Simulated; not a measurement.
**Run report: CsBr, single-point calculation**

CsBr (Pm-3m, 2 atoms in the cell), set up with DFT, PBE, norm-conserving pseudopotentials, the program's default files, scalar-relativistic.

It belongs to a series of runs on one base structure; here: volume scaled by 0.55, norm-conserving files.

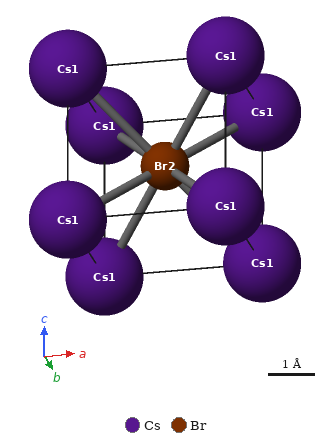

*The structure (ball-and-stick view of the cell of the calculation, seen at an oblique angle; atoms are numbered from 1 in the order of the input).*

Near neighbours in the crystal (not all of them lie inside the picture): Cs has 8 Br at 3.07 Å; Br has 8 Cs at 3.07 Å.

## Input file
```yaml
crystal:
  lattice:
    - [3.5440742934, 0.0, 0.0]
    - [0.0, 3.5440742934, 0.0]
    - [0.0, 0.0, 3.5440742934]
  atoms:
    - { symbol: Cs, position: [0.0, 0.0, 0.0] }
    - { symbol: Br, position: [0.5, 0.5, 0.5] }
kpoints:
  mp_grid: { grid: [7, 7, 7] }
scf:
  occupations: { method: fermi_dirac, width: 0.03 }
hamiltonian:
  xc: pbe
  pseudopotentials: { kind: nc }
output:
  forces: true
  stress: true
  eigenvalues: true
  efg: { contact_densities: true }
  populations: true
```

Run on 1 thread of INTEL XEON PLATINUM @ 2.30GHz (Emerald Rapids), 24 GiB of memory available, shared host.

Launch command:
```bash
dft run input.yaml --threads 1 --pin off --max-ram 2048MiB --backend cpu --events-out ev --progress --plain --runs-dir out
```

## Log
```
Error: output.efg without hamiltonian.pseudopotentials.kind: paw|paw_fr|all_electron or hamiltonian.pseudopotentials.kind: all_electron — the all-electron EFG reconstruction needs the PAW one-centre densities; drop the efg request, or set kind: paw (paw_fr under spin-orbit coupling) (under a functional that reads the kinetic-energy density, kind: paw is refused in some combinations and carries risks of its own in the rest: see hamiltonian.xc for the refusals and hamiltonian.pseudopotentials.kind for the risks, both in the input reference; kind: paw is refused beside gw.static_remainder)
```

## Outcome

```json
{"quantity": "outcome", "value": "refused by the program"}
{"quantity": "space group (tolerance 0.01 Å)", "value": "Pm-3m (221)"}
```

## What went wrong

The program refused the input: “output.efg without hamiltonian.pseudopotentials.kind: paw|paw_fr|all_electron or hamiltonian.pseudopotentials.kind: all_electron — the all-electron EFG reconstruction needs the PAW one-centre densities …”

The run behind this (2 atoms in its input) lasted 0.02 s of wall time on one thread of Intel Xeon Platinum 8581C (Emerald Rapids). The machine was shared, so the time is rough. The program was a development build.
